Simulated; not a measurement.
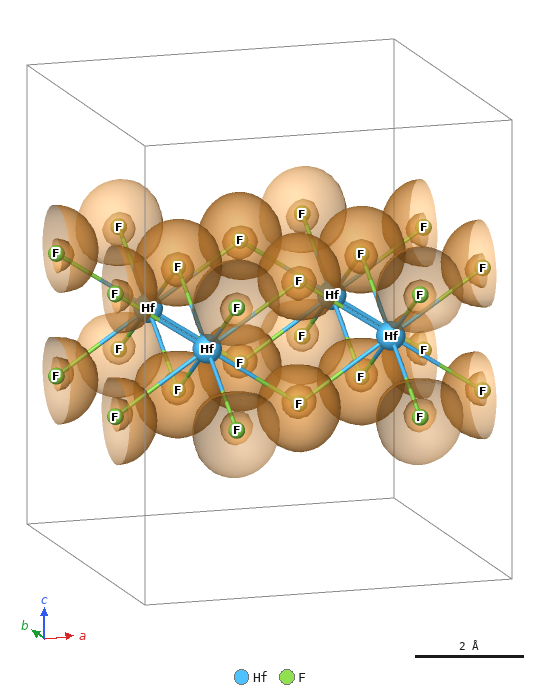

HfF4. Isosurface of the electron localisation function at 0.7 (orange), seen slightly off an axis. Only the valence region is drawn (cores and ρ < 0.01 e/Å³ removed). Sticks mark near contacts.

A structure generated by program, which may or may not match a known phase.

All numbers below come from DFT PBE, scalar-relativistic, plane waves, PAW.

In a PAW calculation such maps are meaningful between the atoms, not at the nuclei.

Input

```
crystal:
  lattice:
    - [3.5784647854, 0.0, 0.0]
    - [0.0, 3.5784647854, 0.0]
    - [0.0, 0.0, 28.50221224]
  atoms:
    - { symbol: Hf, position: [0.5, 0.5, 0.2982224653] }
    - { symbol: F, position: [0.5, 0.0, 0.3391526114] }
    - { symbol: F, position: [0.0, 0.5, 0.2572923192] }
    - { symbol: F, position: [0.5, 0.0, 0.2572923192] }
    - { symbol: F, position: [0.0, 0.5, 0.3391526114] }
  periodic: [true, true, false]
basis:
  ecutwfc: 420
kpoints:
  mp_grid: { grid: [6, 6, 1] }
hamiltonian:
  xc: pbe
scf:
  occupations: { method: gaussian, width: 0.02 }
output:
  forces: true
  stress: true
  eigenvalues: true
  write_density: true
  write_potential: true
  elf: true
  volumetric_format: npy
relax:
  adjacent_minimum: "off"
  f_tol: 0.01
  max_steps: 80
  cell: { stress_2d_tol: 0.02 }
```

Run with:

```sh
dft run input.yaml --threads 1 --pin off --max-ram 2048MiB --backend cpu --events-out ev --progress --plain --runs-dir out
```

The fields are those of the relaxed geometry.

> Describe the localisation domains.

The ELF exceeds this value in four regions wrapped around F (the valence shell of each), counted in one cell of 5 atoms. Counts are for one cell; the picture repeats the cell along the surface.

Values along the shortest contacts:
Hf–F (2.14 Å): the ELF peaks at about 0.80 in the valence shell of F, 0.6 Å from its nucleus, and drops to about 0.15 between the two atoms (no localised pair shows between them).

> Does the calculation give a band gap?

It is gapped, with a Kohn–Sham gap of 5.7 eV on the k-point mesh (the band edges may lie off the mesh, which would make the gap smaller).

Timing: the PBE cell relaxation behind this (5 atoms in its input) took 40 s (wall time) on one thread of Intel Xeon Platinum 8259CL (Skylake/Cascade Lake), with a peak memory of 0.59 GiB. The host was shared, and the program was a development build.
